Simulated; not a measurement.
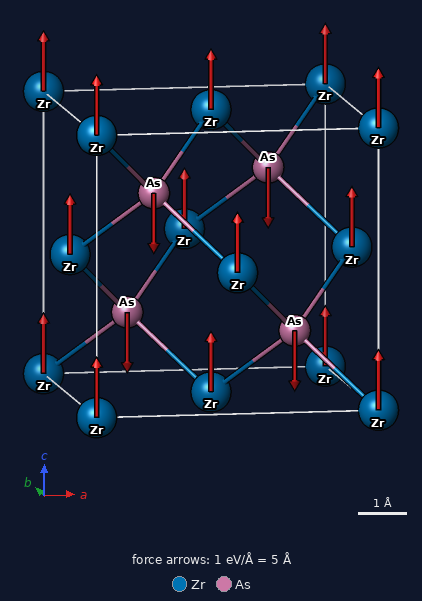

A changed version of crystalline ZrAs (built on the zincblende type), with the computed forces as red arrows. Besides, the cell is strained by +1.0 % along [1 −1 0], −1.0 % along [1 1 0], none along the third axis (volume 0.0 %). The picture is a ball-and-stick view of the conventional cell (4 times the calculation's cell), seen slightly off an axis. Lengths and directions refer to the drawn axes.

Computed with DFT r2SCAN, scalar-relativistic, plane waves, PAW. (plane-wave cutoff 500 eV; k-point mesh 10 × 10 × 10; occupations gaussian; smearing width 0.05 eV; no spin polarisation)

> Where do the forces point?

The atoms keep their fractional coordinates. No relaxation follows. Energy change: +2.1 meV per atom. The pressure goes from 0.0 to 0.0 GPa. The principal stresses (compression positive) are 1.2 GPa along [1 1 0], −1.2 GPa along [1 −1 0], none along the third axis. The largest forces, 0.26 eV/Å, act on Zr and As; on the As atom it points along −c. Among the bonded contacts that change: As–Zr 2.614 → 2.597 to 2.632 Å. The space group (tolerance 0.01 Å) goes from F-43m (No. 216) to Imm2 (No. 44).

Timing: of two timed runs behind this (r2SCAN single point; inputs of 2 atoms), the shorter needed 6.5 s of wall time and the longer 21 s, on 2 threads of Arm Neoverse V2. Launch command: `dft run input.yaml --threads 2 --pin off --max-ram 2662MiB --backend cpu --events-out ev --progress --plain --runs-dir out`. The hosts were shared with other jobs. The program was a development build.
